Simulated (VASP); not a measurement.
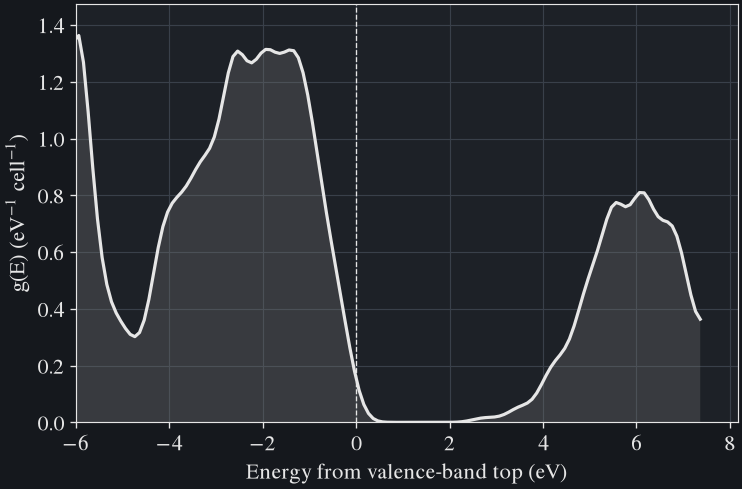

Density of states. Energies are counted from the top of the valence band. The DOS curve is built from the levels of the k mesh with Gaussians 0.55 eV wide, which also blur the band edges; ripples of that width can come from the mesh.

Structure: zincblende GaN, space group F-43m (No. 216), 2 atoms in the primitive cell; cubic a = 4.495 Å.

Computed with VASP 6.6.1: r2SCAN, VASP PAW PBE potentials, release 64 (Ga_d, N), no spin polarisation, no spin-orbit coupling, 14×14×14 k mesh, 520 eV cutoff, Gaussian smearing of 0.03 eV.

Q: Metal or insulator, going by the density of states?

A: There is a gap; over the k points computed it is 2.17 eV (direct to within 0.02 eV).

The PAW data sets were made with another functional. LDA, GGA and most meta-GGA functionals understate gaps. The usual form of GaN is wurtzite.

The r2SCAN band structure behind this (2 atoms in its input) took 2.1 min of wall time on one MPI rank of Intel Xeon Platinum 8488C (Sapphire Rapids). The command was `mpirun -np 1 vasp_std > vasp.out`. The host was shared, so the time is rough.
